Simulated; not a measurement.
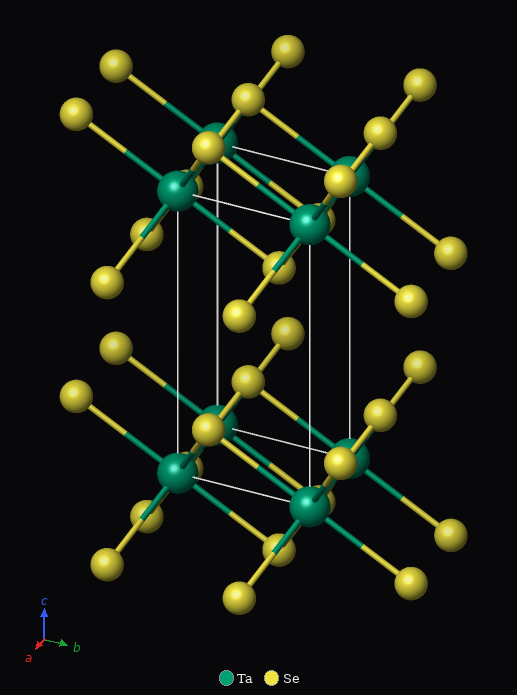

Drawn in the ball-and-stick manner and seen slightly off an axis. Thin lines show the simulation cell, with boundary atoms drawn in all their periodic places. Some atoms of the next cells are drawn as well.

```yaml
crystal:
  lattice:
    - [1.88565, 3.26604, 0.00000]
    - [-1.88565, 3.26604, 0.00000]
    - [0.00000, 0.00000, 6.14847]
  atoms:
    - { symbol: Ta, position: [0.00000, 0.00000, 0.00000] }
    - { symbol: Se, position: [0.33330, 0.33340, 0.25000] }
    - { symbol: Se, position: [0.66670, 0.66660, 0.75000] }
```

Method used: DFT, PAW plane waves, r2SCAN. It ran with a kinetic-energy cutoff of 500 eV, Brillouin-zone sampling on a 10×10×6 mesh, Gaussian smearing of 0.047 eV, no spin polarisation.

Question: What net charge does each kind of atom have (Bader)?

Answer: Ta +1.79 e; Se -0.89 e.

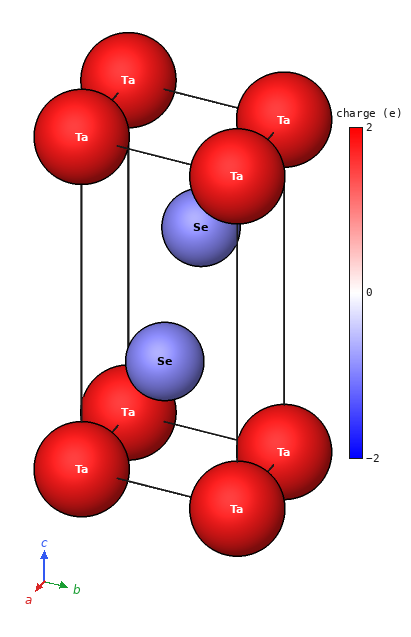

The atoms coloured by those charges.

The structure is a generated cell, made by putting these elements into a known structure type (the compound may or may not exist in this form); no relaxation was done. It was run through an electronic-structure code as a DFT input.

At this level of theory the cell isn't at rest (stretched, at -7 GPa), so its distances can differ from those at equilibrium, the more so the softer the solid.

The run behind this (3 atoms in its input) took 60 s of wall time on one thread (processor not recorded). The program was a development build.
